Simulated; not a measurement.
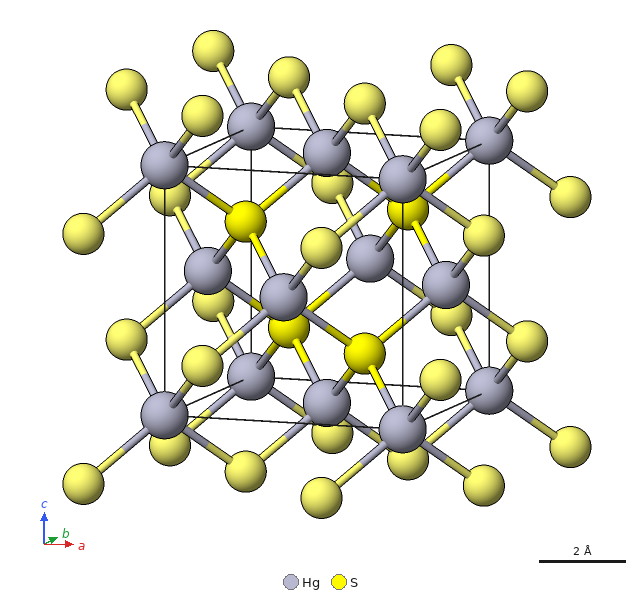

Ball-and-stick representation of a periodic structure, projected slightly off an axis. Lines trace the edges of the conventional unit cell. Every bond is drawn to its end, so some atoms lie outside the box, in fainter colours.

HgS, zinc blende (sphalerite type), space group F-43m (No. 216), a = 5.930 Å, b = 5.930 Å, c = 5.930 Å, α = 90.00°, β = 90.00°, γ = 90.00°. It goes back to a structure type filled with these elements by a generator (whether the compound takes this form wasn't checked). Earlier steps of the study may have refined or changed the cell and positions. It was run through an electronic-structure code as a DFT input.

This one geometry was computed with an electronic-structure code (DFT, plane waves, PAW) at three levels of theory: PBE with spin-orbit coupling, PBE0 and HSE06. It was relaxed beforehand with r2SCAN.

### How does the band gap change with the level of theory?

PBE with spin-orbit coupling: a gap of 0.10 eV, direct; HSE06: a gap of 0.36 eV, direct; PBE0: a gap of 0.95 eV, direct.

### Collect the results in a table.

| level | cutoff (eV) | k-mesh of the run's cell | gap (eV) | pressure (GPa) |
| --- | --- | --- | --- | --- |
| PBE with spin-orbit coupling | 420 | 8×8×8 | 0.10 | 1.0 |
| PBE0 | 420 | 6×6×6 | 0.95 | -0.3 |
| HSE06 | 420 | 6×6×6 | 0.36 | -0.2 |

Gaps are taken on the k-mesh, the band path or extra points of each run.

Run times: 3 timed runs behind this (inputs of 2 atoms) needed 4.2 to 33 s of wall time each, on 4 threads of Arm Neoverse V1. Of these: PBE0 single point, 32 s; HSE06 single point, 33 s. Launch command: `dft run input.yaml --threads 4 --pin off --max-ram 7372MiB --backend cpu --events-out ev --progress --plain --runs-dir out`. Each time covers all that its run computed. The hosts were shared, so the times are rough. The program was a development build.
